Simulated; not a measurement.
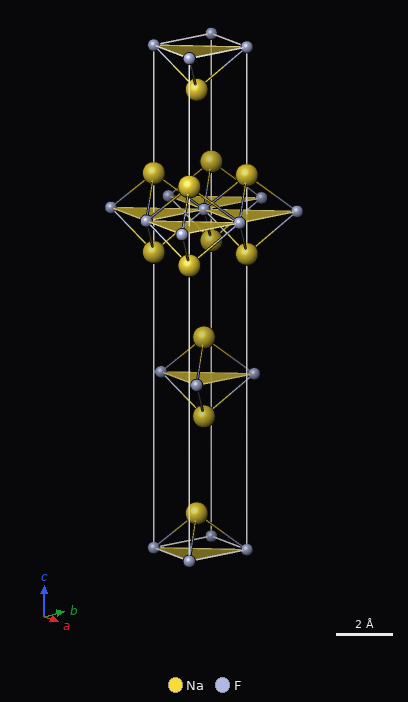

Fig. 1: The starting structure (polyhedral view of the cell 3 times as large as that of the calculation, set on its symmetry axes, seen slightly off an axis; polyhedra are completed across the faces of the cell).

Geometry relaxation, with input and output: Na2F

- system: Na2F (3 atoms in the cell)
- method: DFT PBE, scalar-relativistic, plane waves, PAW, no spin polarisation

The structure was made by swapping elements on the sites of another compound; it need not be a known phase. It belongs to a series of runs on one base structure; here: 3R molybdenite type (R3m, No. 160).

The program's output:
```
basis.fft_grid_basis auto: the FFT boxes are laid along the combinations [[1, -1, 0], [0, 1, 0], [0, -1, 1]] of the cell's own vectors, 3.368, 6.384 and 3.368 Å long. The dense box has 24×45×24 points. Along the cell's own vectors, as sized, it would have 45×45×45, 3.52 times as many. Of the 6 symmetry operations that the crystal satisfies within crystal.symmetry.tolerance (time reversal apart; of a slab, those that keep its plane) the dense box along the cell's own vectors carries 6, and the one as laid loses 4 of those. basis.fft_grid_basis: typed keeps the cell's own vectors: state it where this run's energies or levels are differenced outside the engine with another run's, or held beside a run that keeps those vectors. Those combinations have planes normal to reciprocal vector 3, as the cell's own vectors have. Each planar average written beside output.write_density, output.write_potential has a row for each plane of the box: 24. The volumetric files lie along those combinations, not along the cell's own vectors: a cube or XSF file states them, and fields.json those of NumPy files.
Engine: dft, x86_64-unknown-linux-gnu
Pseudopotentials: kind: paw
Pseudopotential: Na, paw, valence charge 9, recommended cutoff 420 eV (normal), Na.paw
Pseudopotential: F, paw, valence charge 7, recommended cutoff 420 eV (normal), F.paw
Functional definition: PBE
  parameter kappa = 0.804
  parameter beta = 0.06672455060314922
  exchange = pbe_x(kappa = kappa, mu = beta*pi^2/3)
  correlation = pbe_c(beta = beta)
Crystal: 3 atoms, lattice volume = 59.721 Å³
Basis set: ecut = 420 eV, 1191 PW (Γ), FFT grids on a1−a2, a2, −a2+a3, exchange–correlation on 48×90×48 points (8 copies of the dense FFT grid, shifted against one another)
Bands: 17, of which v1, the nominal top of the filled ones, is band 13 counted from 1 (12 counted from 0)
Symmetry: 6 space group operations
Space group: R3m (ITA 160), of the structure as read, at distance tolerance 3.9e-5 Å
k-points: 580 of 5832 (time reversal used)
Non-local potential: Na, projectors of the file, l = 0: 3, l = 1: 2, l = 2: 1
Non-local potential: F, projectors of the file, l = 0: 2, l = 1: 2, l = 2: 1
PAW form: soft (Blöchl's): semilocal exchange-correlation on the pseudo side does not see the compensation charge
PAW one-centre angular grid: Na, 110 points (default); XC on 64 Gauss nodes
PAW one-centre angular grid: F, 110 points (default); XC on 64 Gauss nodes
Initial density: superposition of atomic densities (neutral atoms: chi_scale 0, normalization atom), corrected by the library's trained network
Initial wavefunctions: pseudopotential atomic-orbital guess
Functional: x = pbe(κ = 0.804, μ = 0.2195149727645171), c = pbe(β = 0.06672455060314922)
SCF iter   1: F=—  HF=-3783.464413 eV  |F-HF|=—  |Δ(HF+E_count)|=         —  Δρ=1.42e-3  dr2=6.89e-4  ethr=1.77e-3  ⟨swp⟩=5.1  Hψ=45734  notcnv=0
preconditioner: auto → LDOS  [metal: Δε(μ)=0.024 eV  Ē_g=10.390 eV  σ=0.100 eV  W_gap=0.14  n_scr=16 (ndim 8)  ℏωp=12.7 eV  f_vac=0.028  D(μ)=0.38/eV (n_scr^D=2)  β→1.0]
SCF iter   2: F=—  HF=-3783.463998 eV  |F-HF|=—  |Δ(HF+E_count)|=   4.15e-4  Δρ=9.62e-4  dr2=3.47e-4  ethr=2.75e-6  ⟨swp⟩=2.0  Hψ=21729  notcnv=0
SCF iter   3: F=—  HF=-3783.463943 eV  |F-HF|=—  |Δ(HF+E_count)|=   5.41e-5  Δρ=6.48e-4  dr2=1.50e-4  ethr=1.39e-6  ⟨swp⟩=2.0  Hψ=12507  notcnv=0
SCF iter   4: F=—  HF=-3783.463912 eV  |F-HF|=—  |Δ(HF+E_count)|=   3.18e-5  Δρ=2.25e-4  dr2=1.86e-5  ethr=5.99e-7  ⟨swp⟩=2.0  Hψ=11391  notcnv=0
SCF iter   5: F=—  HF=-3783.463946 eV  |F-HF|=—  |Δ(HF+E_count)|=   3.48e-5  Δρ=5.75e-5  dr2=1.31e-6  ethr=7.43e-8  ⟨swp⟩=2.0  Hψ=11571  notcnv=0
SCF iter   6: F=-3783.463946 eV  HF=-3783.463946 eV  |F-HF|=1.62e-9  |Δ(HF+E_count)|=   2.88e-7  Δρ=5.82e-6  dr2=1.65e-8  ethr=4.00e-10  ⟨swp⟩=6.9  Hψ=58726  notcnv=0
SCF 1 converged in 6 iterations: F = -3783.463946 eV  dr2 = 1.65e-8
  greatest PAW one-centre occupation: 0.999 electrons in one spin orbital (limit 2), on the Na atom at site 1 (counted from 0), in its partial waves of l = 0
relax step   1: F+E_penalty+E_count = -3783.46394616 eV  Δ(F+E_penalty+E_count) = +0.000e0 eV  max|allowed force component| = 3.786e-3 eV/Å  Δτ_max = 0.0000 Å  P = +0.077 GPa  Ω = 59.721 Å³  (6 SCF iters, dr2 threshold 1.00e-7 eV, accepted)
Crystal: 3 atoms, lattice volume = 59.860 Å³
Initial density: handed on by an earlier stage of this run
Initial wavefunctions: those handed on with the density
iter 1 solved again at ethr=3.41e-7 eV; its pass at ethr=3.10e-3 eV (dr2=8.53e-5 eV) is discarded
SCF iter   1: F=—  HF=-3783.463810 eV  |F-HF|=—  |Δ(HF+E_count)|=         —  Δρ=3.32e-4  dr2=8.80e-5  ethr=3.41e-7  ⟨swp⟩=2.6  Hψ=53747  notcnv=0
preconditioner: auto → LDOS  [metal: Δε(μ)=0.021 eV  Ē_g=10.396 eV  σ=0.100 eV  W_gap=0.12  n_scr=16 (ndim 8)  ℏωp=12.7 eV  f_vac=0.028  D(μ)=0.38/eV (n_scr^D=2)  β→1.0]
SCF iter   2: F=—  HF=-3783.463842 eV  |F-HF|=—  |Δ(HF+E_count)|=   3.11e-5  Δρ=4.71e-4  dr2=8.60e-5  ethr=3.41e-7  ⟨swp⟩=2.0  Hψ=15973  notcnv=0
SCF iter   3: F=—  HF=-3783.463821 eV  |F-HF|=—  |Δ(HF+E_count)|=   2.11e-5  Δρ=1.90e-4  dr2=1.23e-5  ethr=3.41e-7  ⟨swp⟩=2.0  Hψ=12242  notcnv=0
SCF iter   4: F=—  HF=-3783.463815 eV  |F-HF|=—  |Δ(HF+E_count)|=   5.33e-6  Δρ=2.87e-5  dr2=2.79e-7  ethr=4.90e-8  ⟨swp⟩=2.0  Hψ=11970  notcnv=0
SCF iter   5: F=-3783.463815 eV  HF=-3783.463815 eV  |F-HF|=3.34e-9  |Δ(HF+E_count)|=   6.19e-8  Δρ=4.45e-6  dr2=8.93e-9  ethr=9.26e-11  ⟨swp⟩=5.1  Hψ=58494  notcnv=0
SCF 2 converged in 5 iterations: F = -3783.463815 eV  dr2 = 8.93e-9
relax step   2: F+E_penalty+E_count = -3783.46381515 eV  Δ(F+E_penalty+E_count) = +1.310e-4 eV  max|allowed force component| = 7.464e-3 eV/Å  Δτ_max = 0.0012 Å  P = +0.031 GPa  Ω = 59.860 Å³  energy of the carried Pulay correction = -1.708e-4 eV  (5 SCF iters, dr2 threshold 2.31e-8 eV, accepted)
Initial wavefunctions: pseudopotential atomic-orbital guess (no wavefunctions were taken with the density)
iter 1 solved again at ethr=2.39e-8 eV; its pass at ethr=3.10e-3 eV (dr2=5.98e-6 eV) is discarded
SCF iter   1: F=—  HF=-3783.463721 eV  |F-HF|=—  |Δ(HF+E_count)|=         —  Δρ=1.37e-4  dr2=2.60e-7  ethr=2.39e-8  ⟨swp⟩=3.1  Hψ=73213  notcnv=0
preconditioner: auto → LDOS  [metal: Δε(μ)=0.022 eV  Ē_g=10.382 eV  σ=0.100 eV  W_gap=0.12  n_scr=16 (ndim 8)  ℏωp=12.7 eV  f_vac=0.028  D(μ)=0.38/eV (n_scr^D=2)  β→1.0]
SCF iter   2: F=—  HF=-3783.463993 eV  |F-HF|=—  |Δ(HF+E_count)|=   2.73e-4  Δρ=1.28e-5  dr2=5.85e-8  ethr=1.04e-9  ⟨swp⟩=2.0  Hψ=17175  notcnv=0
SCF iter   3: F=—  HF=-3783.463993 eV  |F-HF|=—  |Δ(HF+E_count)|=   2.63e-8  Δρ=1.17e-5  dr2=4.88e-8  ethr=2.34e-10  ⟨swp⟩=2.0  Hψ=15847  notcnv=0
SCF iter   4: F=—  HF=-3783.463993 eV  |F-HF|=—  |Δ(HF+E_count)|=   1.63e-8  Δρ=3.86e-6  dr2=5.06e-9  ethr=1.95e-10  ⟨swp⟩=2.0  Hψ=11593  notcnv=0
SCF iter   5: F=—  HF=-3783.463993 eV  |F-HF|=—  |Δ(HF+E_count)|=  8.20e-10  Δρ=1.27e-6  dr2=5.98e-10  ethr=2.02e-11  ⟨swp⟩=2.7  Hψ=18197  notcnv=0
SCF iter   6: F=-3783.463993 eV  HF=-3783.463993 eV  |F-HF|=3.64e-12  |Δ(HF+E_count)|=  1.06e-10  Δρ=1.56e-7  dr2=1.13e-11  ethr=1.00e-12  ⟨swp⟩=4.4  Hψ=43290  notcnv=0
SCF 3 converged in 6 iterations: F = -3783.463993 eV  dr2 = 1.13e-11
relax step   3: F+E_penalty+E_count = -3783.46399343 eV  Δ(F+E_penalty+E_count) = -1.783e-4 eV  max|allowed force component| = 7.483e-3 eV/Å  Δτ_max = 0.0000 Å  P = +0.037 GPa  Ω = 59.860 Å³  stress off target by 3.79e-2 GPa  SCF on the basis re-selected at this cell (its energy is not comparable with the rows above)  (6 SCF iters)
```

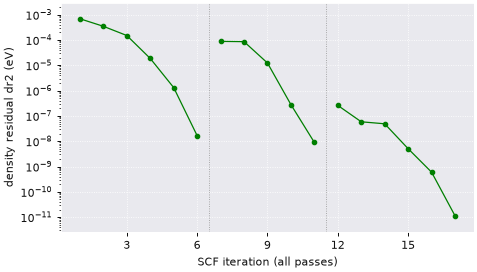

Fig. 2: Convergence of the self-consistent field: density residual dr2 against the SCF iteration. The dotted lines part the SCF passes of the relaxation: geometry steps, rejected trials and re-solves on a re-selected basis. The passes take 6, 5 and 6 iterations.

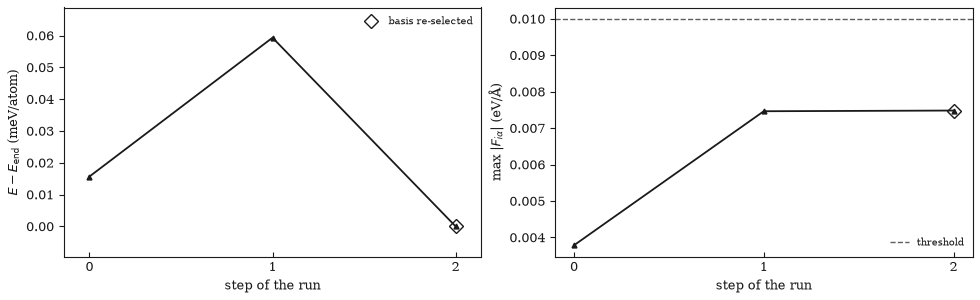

Fig. 3: Progress of the relaxation, step by step (the first geometry is step 0 here and step 1 in the log). After 1 geometry step the energy has risen by next to nothing (0.0 meV per atom). The largest force component goes from 0.0038 to 0.0075 eV/Å. Pressure: 0.08 GPa at the start and 0.04 GPa at the end. The atoms keep their places relative to the cell (all moves are under 0.005 Å). The volume changes by +0.2 %, with a = b 3.368 → 3.371 Å (+0.1 %), c 18.241 → 18.246 Å (0.0 %). The space group stays R3m (No. 160). A last SCF at the same geometry on a re-selected plane-wave basis shifts the energy by −0.1 meV per atom. (Atoms are counted from 1 in the order of the input.)

```
basis re-selected at this cell: Δ(F+E_penalty+E_count) = -1.783e-4 eV, ΔP = +0.006 GPa vs the last step (what re-selecting the basis moved, of the pressure what is left beyond the Pulay correction that the steps carried, after the strain that the cell walked since its last selection, with what the two solves' SCF thresholds leave and, on support functions, any second-order correction that the steps lacked; it is no measure of the basis error at this ecutwfc). This SCF's stress stands 3.79e-2 GPa from its target on what of the cell is left free (relax.cell.stress_tol is 5.00e-2 GPa) and its largest allowed force component is 7.48e-3 eV/Å (relax.f_tol is 1.00e-2 eV/Å): within both
SCF converged after 6 iterations
Free energy (F): -3783.463993 eV
Harris-Foulkes:  -3783.463993 eV  (|F-HF|=3.64e-12)
Internal energy: -3783.462083 eV  (E = F + TS)
E sigma→0 (E₀):  -3783.463038 eV
Entropy (-TS):   -0.001910 eV (-0.637 meV/atom)
Fermi energy:    4.077360 eV
--- Per-component energies (eV) ---
  E_band       = -497.340160
  E_kinetic    = 448.627709
  E_local      = -3506.569700  (includes V_loc(G=0)·N_el)
  E_nonlocal   = 303.601673
  E_hartree    = 1302.866108
  E_xc         = -158.457137
  E_vxc        = -203.322017  (∫ρ·V_xc dr)
  E_paw        = -726.591782  (= ΣΔE_a)
  E_vpaw       = -145.412061  (= ΣTr[D̂ρ^β])
  E_aug_tail   = 0.002136  (compensation charges beyond the density's cutoff)
  E_ewald      = -1446.941090
  E_smearing   = -0.001910  (= −TS)
  E_closure    = -0.000000  (closes the sum)
  Σ components = -3783.463993   (vs F -3783.463993, Δ=0.00e0)
--- Forces (eV/Å), atoms counted from 1 ---
  atom   1  Na     0.00000000     0.00000000    -0.00748239
  atom   2  Na    -0.00000000     0.00000000     0.00723139
  atom   3  F     -0.00000000    -0.00000000     0.00025367
  max |Σ_I F_I| component: 2.67e-6 eV/Å
--- Stress (GPa, compression-positive) ---
        0.037931       0.000000       0.000000
        0.000000       0.037931      -0.000000
        0.000000      -0.000000       0.035442
  P = ⅓ Tr σ = 0.0371 GPa (0.371 kbar)
--- Band table (eV; the first three rows and the last of 580) ---
  k-point 0: bands = ["-49.0688", "-49.0577", "-21.2381", "-20.9592", "-20.9592", "-20.9474", "-20.9474", "-20.9160", "-20.1021", "-2.2458", "-1.4568", "-1.4568", "1.3773", "6.4972", "6.9260", "14.4950", "16.9532"]
  k-point 1: bands = ["-49.0686", "-49.0575", "-21.2358", "-20.9633", "-20.9597", "-20.9497", "-20.9479", "-20.9159", "-20.0992", "-2.2358", "-1.4981", "-1.4627", "1.4453", "6.4989", "7.0368", "14.4676", "16.0414"]
  k-point 2: bands = ["-49.0681", "-49.0571", "-21.2292", "-20.9748", "-20.9613", "-20.9563", "-20.9495", "-20.9155", "-20.0911", "-2.2072", "-1.6111", "-1.4793", "1.6429", "6.5447", "7.3232", "14.1687", "14.8913"]
  k-point 579: bands = ["-49.0680", "-49.0585", "-21.2241", "-20.9606", "-20.9606", "-20.9459", "-20.9459", "-20.9354", "-20.0967", "-2.3405", "-1.4566", "-1.4566", "2.1163", "4.1726", "10.2804", "11.4929", "16.6780"]
--- Relaxed structure (2 steps of the walk, 2 accepted, 1 SCFs on fresh bases) ---
  F+E_penalty+E_count = -3783.46399343 eV   max|allowed force component| = 7.483e-3 eV/Å   (the final SCF, on the basis selected at the relaxed cell)
  cell:  # Å, volume = 59.8601 Å³
    - [1.6856056497120597, 0.973184875608812, 6.08183552143009]
    - [-1.6856056497120597, 0.973184875608812, 6.08183552143009]
    - [1.2265396367023281e-18, -1.946369751217624, 6.08183552143009]
  atoms:
    - { symbol: Na, position: [0.25479520278601026, 0.25479520278601026, 0.25479520278601026] }
    - { symbol: Na, position: [0.41177960113196854, 0.41177960113196854, 0.41177960113196854] }
    - { symbol: F, position: [0.0001251960820212906, 0.0001251960820212906, 0.0001251960820212906] }
```

Trajectory as extended XYZ (Å, eV, eV/Å), 3 frames, from step=1 to step=3:
```
3
Lattice="1.6839 0.9722 6.0803 -1.6839 0.9722 6.0803 0.0000 -1.9444 6.0803" Properties=species:S:1:pos:R:3:forces:R:3 step=1 energy=-3783.46395 pressure_GPa=0.08
Na    0.0000    0.0000    4.6465    0.0000   0.0000  -0.0038
Na    0.0000    0.0000    7.5124    0.0000   0.0000   0.0035
F     0.0000    0.0000    0.0023    0.0000   0.0000   0.0003
3
Lattice="1.6856 0.9732 6.0818 -1.6856 0.9732 6.0818 0.0000 -1.9464 6.0818" Properties=species:S:1:pos:R:3:forces:R:3 step=2 energy=-3783.46382 pressure_GPa=0.03
Na    0.0000    0.0000    4.6489    0.0000   0.0000  -0.0075
Na    0.0000    0.0000    7.5131    0.0000   0.0000   0.0072
F     0.0000    0.0000    0.0023    0.0000   0.0000   0.0003
3
Lattice="1.6856 0.9732 6.0818 -1.6856 0.9732 6.0818 0.0000 -1.9464 6.0818" Properties=species:S:1:pos:R:3:forces:R:3 step=3 energy=-3783.46399 pressure_GPa=0.04
Na    0.0000    0.0000    4.6489    0.0000   0.0000  -0.0075
Na    0.0000    0.0000    7.5131    0.0000   0.0000   0.0072
F     0.0000    0.0000    0.0023    0.0000   0.0000   0.0003
```

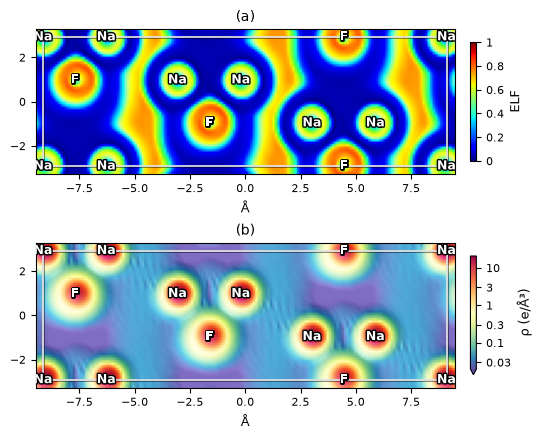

Fig. 4: (a) ELF; (b) valence charge density (pseudo) on the (110) plane of the conventional cell. Atoms in the plane: Na and F. Na–F (2.41 Å): ρ at the midpoint is about 0.12 e/Å³; the ELF is about 0.05 at the midpoint; no shared pair; the contact is polar. Away from the nuclei the density in this plane falls to 0.01 e/Å³ at its lowest.  The strong features right at Na lie inside the PAW spheres (semicore, d or f shells) and say nothing about bonding. The fields are those of the smooth PAW valence density.

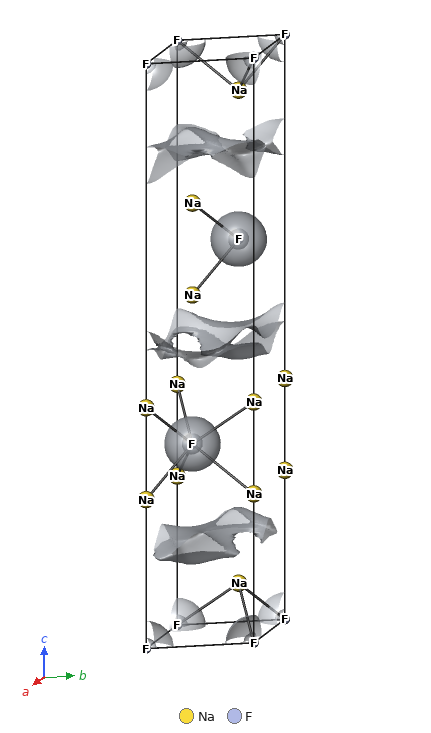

Fig. 5: Isosurface of the ELF at 0.7 (grey), seen slightly off an axis. Core shells and regions of very low density are left out. Sticks mark near contacts. The outline is the cell set on symmetry axes. Values along some short contacts: Na–F (2.41 Å): the ELF is about 0.05 at the midpoint; no shared pair; the contact is polar.

The run was set up as follows.

Input:
```yaml
crystal:
  lattice:
    - [1.6838580655, 0.9721759074, 6.0802695125]
    - [-1.6838580655, 0.9721759074, 6.0802695125]
    - [0.0, -1.9443518148, 6.0802695125]
  atoms:
    - { symbol: Na, position: [0.2547313981, 0.2547313981, 0.2547313981] }
    - { symbol: Na, position: [0.411845076, 0.411845076, 0.411845076] }
    - { symbol: F, position: [0.0001235259, 0.0001235259, 0.0001235259] }
basis:
  ecutwfc: 420
kpoints:
  mp_grid: { grid: [18, 18, 18] }
hamiltonian:
  xc: pbe
scf:
  occupations: { method: gaussian, width: 0.1 }
output:
  forces: true
  stress: true
  eigenvalues: true
  write_density: true
  write_potential: true
  elf: true
  volumetric_format: npy
relax:
  adjacent_minimum: "off"
  f_tol: 0.01
  max_steps: 80
  cell: { stress_tol: 0.05 }
```

Launched with:
```bash
dft run input.yaml --threads 1 --pin off --max-ram 2560MiB --backend cpu --events-out ev --progress --plain --runs-dir out
```

Summary:

- outcome: converged
- space group (tolerance 0.01 Å): R3m (160)
- electrons treated: 25
- free energy: −3783.4640 eV
- Fermi energy: 4.077 eV
- gap on the k-point mesh: none (metallic)
- pressure: 0.04 GPa
- final volume: 59.86 Å³
- largest force (length of the vector) at the end: 0.007 eV/Å
- final cell: a = 6.386 Å, b = 6.386 Å, c = 6.386 Å, α = 30.61°, β = 30.61°, γ = 30.61°
- hardware: 1 thread of Intel Xeon (Sapphire Rapids), 192 GiB of memory available, shared host
- wall time: 1.9 min
- peak memory: 0.89 GiB

Notes:

The cell holds an odd number of electrons but the run has no spin polarisation.
